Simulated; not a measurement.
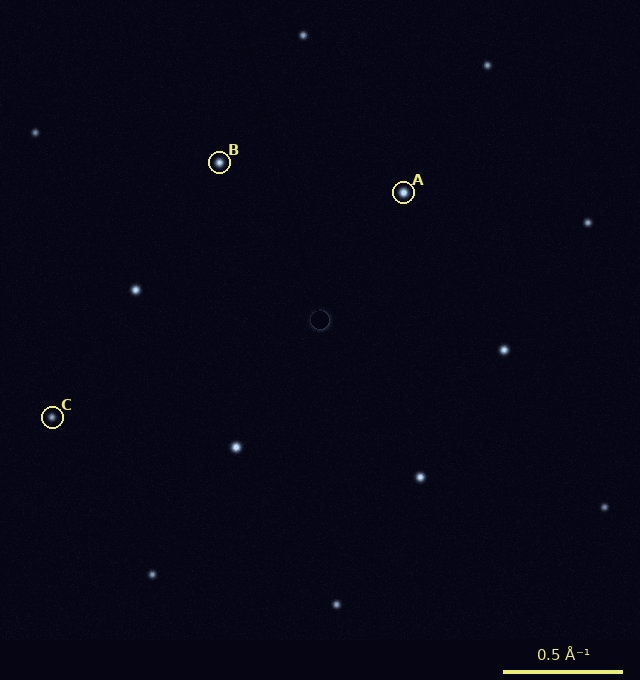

Computed electron diffraction pattern, 200 kV, single scattering only, B = 0.3 Å². The zone axis points towards the electron source and the pattern is seen from the source side.

Crystal: Pt, space group Im-3m (No. 229), a = 3.11 Å. Structure: the input geometry of an electronic-structure calculation (not necessarily at equilibrium); the starting structure was generated, so it need not be a known form of this composition.

```csv
atom,site,symmetry,x,y,z
Pt,2a,m-3m,0.0000,0.0000,0.0000
```

Spot A is indexed 0 0 -2 and spot B -1 2 -1.

Question: Give hkl for C.

Answer: C = −2A + B = -1 2 3 (d = 0.832 Å).

Question: Find the zone axis.

Answer: The cross product of A and B is parallel to [210]; every spot obeys hu + kv + lw = 0.

Question: What are the spacings of A and B and the angle between them?

Answer: d(A) = 1.556 Å, d(B) = 1.270 Å, and the angle is 65.9°.

Cost: the PBE single point behind this took 0.39 s of wall time on 4 threads (processor not recorded). The program was a development build.
